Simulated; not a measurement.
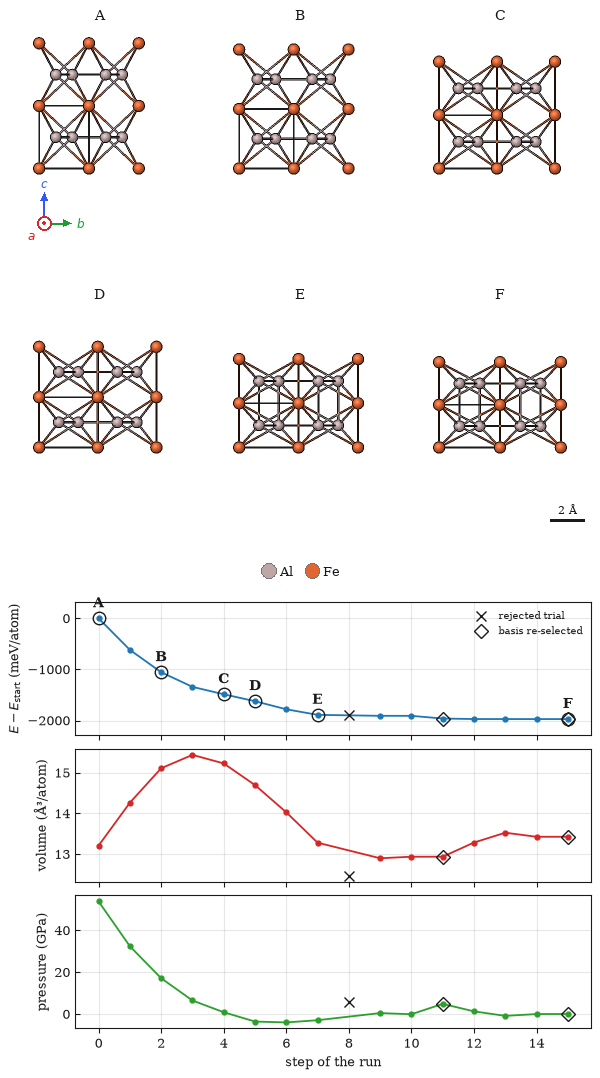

Frames of a relaxation of crystalline Al₂Fe (a generated structure, set up in P6/mmm) (coarse preliminary run), marked on the history of the run. Style: ball-and-stick. Shown: the cell of the calculation, repeated 1 × 2 × 2 with one cell outlined, along the a axis.

The calculation used DFT PBE, scalar-relativistic, plane waves, PAW. Set-up: plane-wave cutoff 420 eV; k-point mesh 6 × 6 × 4; occupations gaussian; smearing width 0.1 eV; collinear spin; cell and atoms relaxed; force threshold 0.04 eV/Å; at most 70 steps.

**What happens along the run?**

The energy falls by 1972 meV per atom in 12 accepted moves (15 points after the start). All forces vanish by symmetry, so only the cell relaxes. Pressure: 53.78 GPa at the start and 0.03 GPa at the end. The line search rejected the trial step at point 8 of the run, counted from 0. The SCF was repeated twice at an unchanged geometry on a basis and grid sized afresh for the cell, which shifted the energy by 52.8 meV per atom at most. The atoms keep their places relative to the cell (all moves are under 0.005 Å). The drawn cell changes as follows: a = b 3.478 → 4.247 Å (+22.1 %), c 3.783 → 2.578 Å (−31.8 %); the volume changes by +1.6 %. Among the contacts that change: Al–Al 3.783 → 2.578 Å, Fe–Fe 3.783 → 2.578 Å, Al–Al 2.008 → 2.452 Å, Al–Fe 2.759 → 2.770 Å. The space group stays P6/mmm (No. 191). Energy changes below include the shifts from bases selected anew. From step 0 to 2: volume +14.4 %, energy −1056 meV per atom. From step 2 to 4: volume +0.8 %, energy −431 meV per atom. From step 4 to 5: volume −3.5 %, energy −135 meV per atom. From step 5 to 7: volume −9.6 %, energy −267 meV per atom. From step 7 to 15: volume +1.1 %, energy −83.3 meV per atom.

```csv
step,"E − E(0), meV/atom","pressure, GPa","volume, Å³/atom",note
0,0.00,53.78,13.211,
1,-617.80,32.38,14.265,
2,-1055.54,17.12,15.110,
3,-1341.41,6.48,15.439,
4,-1486.80,0.86,15.228,
5,-1622.13,-3.58,14.697,
6,-1780.54,-4.00,14.028,
7,-1889.12,-2.94,13.282,
8,-1887.28,5.93,12.469,rejected
9,-1908.44,0.47,12.899,
10,-1908.55,-0.09,12.937,
11,-1961.38,4.87,12.937,"same geometry, new basis"
12,-1971.30,1.29,13.286,
13,-1971.74,-0.86,13.527,
14,-1972.10,-0.01,13.427,
15,-1972.39,0.03,13.427,"same geometry, new basis"
```

Limits of the set-up: the k-point mesh may be coarse for a cell with partly filled bands.

Timing: the PBE cell relaxation behind this (3 atoms in its input) needed 24 s (wall time) on one thread of Intel Xeon 6975P-C (Granite Rapids), with a peak memory of 0.34 GiB. Command: `dft run input.yaml --threads 1 --pin off --max-ram 2560MiB --backend cpu --events-out ev --progress --plain --runs-dir out`. The host was shared, so the time is rough. The program was a development build.
